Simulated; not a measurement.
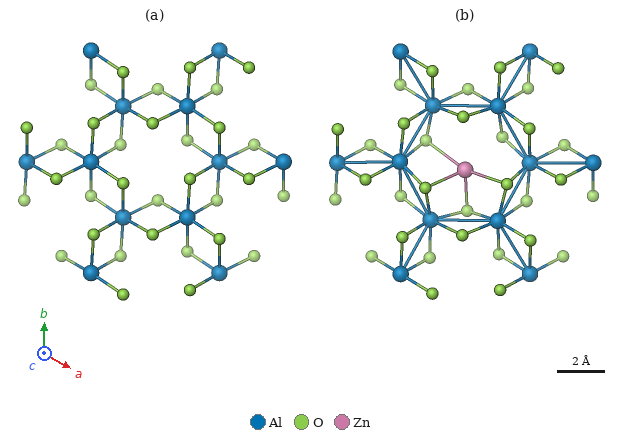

Left: perfect Al2O3. Right: the same region with one point defect, after relaxing the atoms in a supercell of 120 sites. A ball-and-stick model of the atoms within 6.0 Å of one point, in a slice 3.4 Å thick across the line of sight, seen along the c axis.

Level of theory: DFT, PBEsol, PAW, plane waves. (plane-wave cutoff 420 eV; k-point mesh 1 × 1 × 1; mesh shifted by (0.25, 0.25, 0.25); collinear spin) Fermi-Dirac smearing of 0.01 eV. A uniform background neutralises the charged cell. The axes drawn are those of the host's conventional cell.

> Which defect is it?

An extra zinc atom is put between the host's atoms (an interstitial).

The charge state of the cell is −1.

> How does the lattice respond?

The Zn atom starts at a place that has, in the undisturbed host, about 6 O at 1.92 to 2.04 Å, 2 Al at 1.93 Å around it and ends with 5 O at 2.08 to 2.46 Å, 2 Al at 2.18 to 2.20 Å. Of the host's atoms, an oxygen atom moves furthest from its site, by 0.46 Å. The Zn atom itself moves about 0.28 Å from where it was put, the exact value depending on how a shift of the host is counted. The cell's net moment is 1.00 μB.

Limits of the set-up: the cell is charged, on a uniform background, and energies carry no finite-size correction.

The PBEsol relaxation behind this (121 atoms in its input) needed 33 s on one NVIDIA GB300 GPU, with 8 threads of Arm Neoverse V2. Command: `dft run in.yaml --threads 8 --pin off --max-ram 118750MiB --runs-dir r --events-out ev --progress --plain --backend cuda --devices 0,`. The machine was shared, so the time is rough. The program was a development build.
